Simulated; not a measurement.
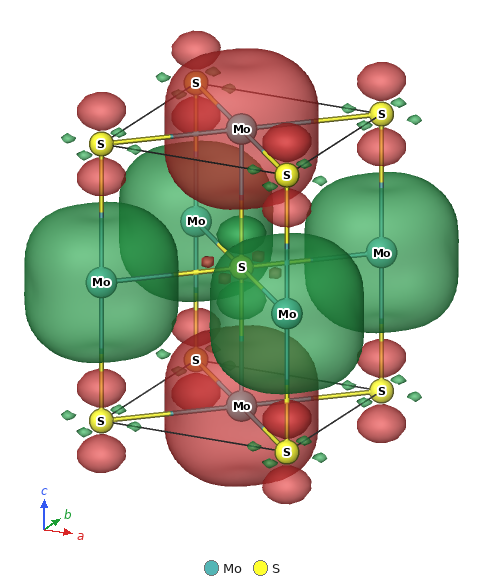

The picture shows: MoS. Isosurfaces of the magnetisation density (up minus down) at +0.04 (green) and −0.04 e/Å³ (red), seen at an oblique angle. Sticks mark near contacts.

Space group I4/mmm; started from the rocksalt prototype, which need not be the ambient phase; changed on purpose from its base cell (volume × 1.040); computed pressure about −3 GPa in this cell; spin-polarised.

Computed with an electronic-structure code, DFT r2SCAN, scalar-relativistic, plane waves, PAW.

The density is the valence pseudo-density of a PAW calculation; it isn't the true density close to the nuclei.

```xyz
4
Lattice="0.0000 -2.5873 -2.5873 0.0000 2.5873 -2.5873 5.1533 0.0000 0.0000" Properties=species:S:1:pos:R:3 pbc="T T T"
Mo    2.5766    0.0000    0.0000
S     0.0000    0.0000    0.0000
Mo    0.0000    0.0000   -2.5873
S     2.5766    0.0000   -2.5873
```

**Where is the spin, and how is it ordered?**

The largest spin moments sit on Mo: +2.2 μB and −2.2 μB in one cell of 4 atoms: antiferromagnetic in this solution, which needn't be the ground state, with some nearest magnetic neighbours parallel and some opposed. The cell of the calculation (4 atoms) carries 0.0 μB of net spin moment.

Cost: the r2SCAN fixed-volume relaxation behind this (4 atoms in its input) needed 75 s of wall time on 2 threads of Arm Neoverse V2, with a peak memory of 0.95 GiB. The command was `dft run input.yaml --threads 2 --pin off --max-ram 2662MiB --backend cpu --events-out ev --progress --plain --runs-dir out`. The host was shared with other jobs. The program was a development build.
